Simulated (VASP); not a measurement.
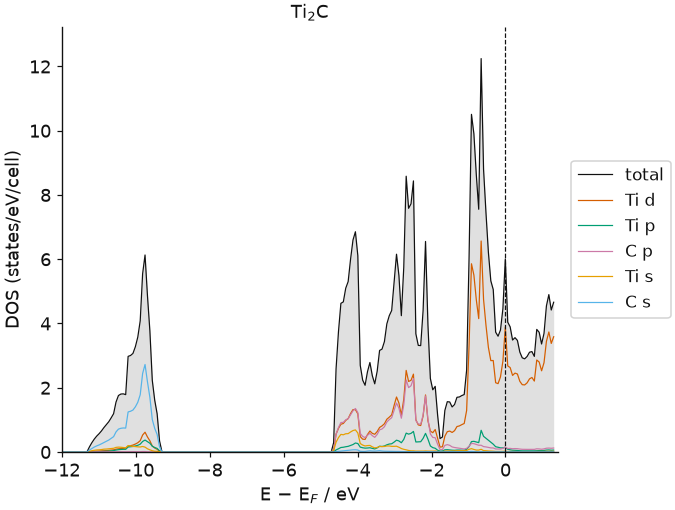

Density of states. Energies are counted from the Fermi level. The partial curves are projected inside the PAW spheres; the rest of the total lies in parts that aren't drawn and between the spheres.

System: rutile-type Ti₂C, space group P4_2/mnm, 6 atoms in the cell; a = 5.031 Å, c = 3.139 Å (tetragonal axes).

Method: PBE, VASP PAW PBE potentials, release 64 (Ti_sv, C), no spin polarisation, no spin-orbit coupling, 6×6×10 k mesh in the self-consistent step, 520 eV cutoff, Gaussian smearing of 0.1 eV (VASP).

> What is the density of states at the Fermi level?

It is a metal. The density of states at the Fermi level is about 4.2 per eV and cell (mean within 0.25 eV), or 0.7 per atom.

> Where is the tallest peak in the window, and which states make it?

The tallest peak in the window is at −0.7 eV; by projected weight it is Ti d (88 %).

> Which states dominate at the Fermi level?

By projected weight, the states within 0.3 eV of the Fermi level are Ti d almost alone (inside the spheres).

The density of states was taken on a 9×9×15 mesh with the tetrahedron method. The cell was built by a generator and needn't be a form met in nature.

The VASP run behind this (6 atoms in its input) took 4.8 min on 2 MPI ranks of Intel Xeon Platinum 8488C (Sapphire Rapids). Launch command: `mpirun -np 2 vasp_std > vasp.out`. The host was shared with other jobs.
